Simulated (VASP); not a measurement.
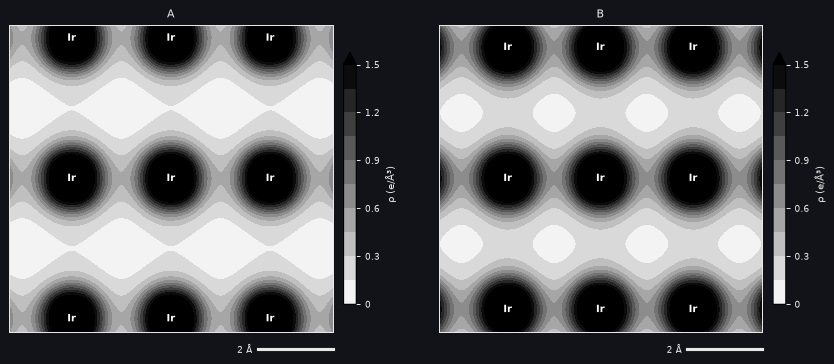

Ir. The valence charge density (pseudo) of two cells that differ in size, on the (101) plane of each (indices in the axes of the calculation cell), at one length scale and on one colour scale; one has 15.0 and the other 18.4 Å³ an atom.

Method: VASP 6.6.1, Kohn-Sham DFT of a periodic cell, PBE, VASP PAW PBE potentials, recommended.

The density is the valence pseudo-density of a PAW calculation; it isn't the true density close to the nuclei.

The larger cell:

```
CELL_PARAMETERS angstrom
2.63864 0.00000 0.00000
0.00000 2.63864 0.00000
0.00000 0.00000 2.63864
ATOMIC_POSITIONS crystal
Ir 0.00000 0.00000 0.00000
```

The smaller cell: a = 2.465 Å, b = 2.465 Å, c = 2.465 Å, α = 90.00°, β = 90.00°, γ = 90.00°.

### Which panel shows the smaller cell, and what does the compression change?

Panel B is the smaller cell, by 19 % in volume. From the larger cell to the smaller, the shortest Ir–Ir contact goes from 2.64 to 2.46 Å, and the density at its midpoint from 0.46 to 0.62 e/Å³; the pressure goes from −16 to 43 GPa.

Time and hardware: of two timed runs behind this (PBE single point), the shorter needed 28 s of wall time and the longer 42 s, on one MPI rank of Intel Xeon Platinum 8259CL (Skylake/Cascade Lake). Launch command: `mpirun -np 1 vasp_std > vasp.out`. The hosts were shared with other jobs.
